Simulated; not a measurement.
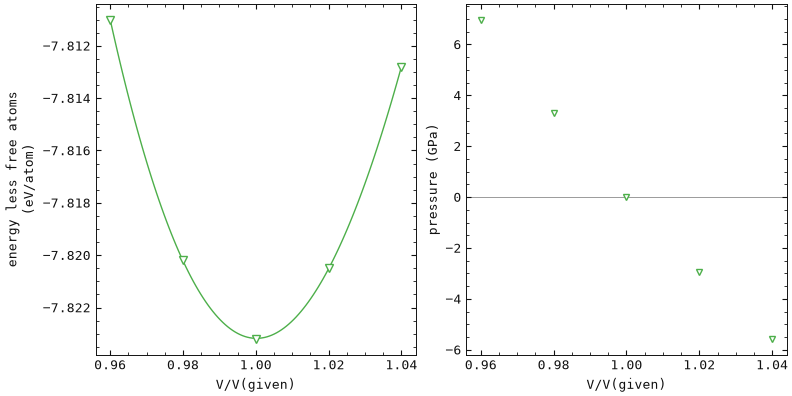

How it was computed, with an electronic-structure code: periodic Kohn-Sham DFT of a crystal at fixed atoms, scaled to the stated factor times the given cell; pressure positive in compression, energy less spherical unpolarised free atoms. Level: PBE, collinear spin. The state reached is without moments.

```json
{"setting": "method", "value": "all-electron LAPW"}
{"setting": "relativity", "value": "scalar"}
{"setting": "k mesh", "value": "13×13×13"}
{"setting": "occupations", "value": "Fermi–Dirac"}
{"setting": "smearing width", "value": "0.03 eV"}
{"setting": "basis error target", "value": "0.25 (meV/atom)"}
{"setting": "nucleus", "value": "Gaussian"}
```

Cell as given: a = 3.445 Å, b = 3.445 Å, c = 3.445 Å, α = 60.00°, β = 60.00°, γ = 60.00°; 2 atoms.

Figure. Energy less free atoms and pressure against V/V(given) for Fe, space group Fd-3m (No. 227).

V(given) is 14.46 Å³/atom.

A third-order Birch–Murnaghan fit gives V0 = 14.46 Å³/atom, B0 = 156 GPa and B′ = 4.3. The energy less free atoms is −7.8110 eV/atom at V/V(given) 0.96 and −7.8128 eV/atom at 1.04; the lowest computed point is at V/V(given) 1.00 (−7.8232 eV/atom). The pressure falls from 7.0 GPa at V/V(given) 0.96 to −5.6 GPa at 1.04, and changes sign near 1.00.

Note: the moment on Fe can depend on the start.

Time and hardware: 5 timed runs behind this (inputs of 2 atoms) needed 51 to 77 s of wall time each (median 53 s), on one thread (processor not recorded). The program was a development build.
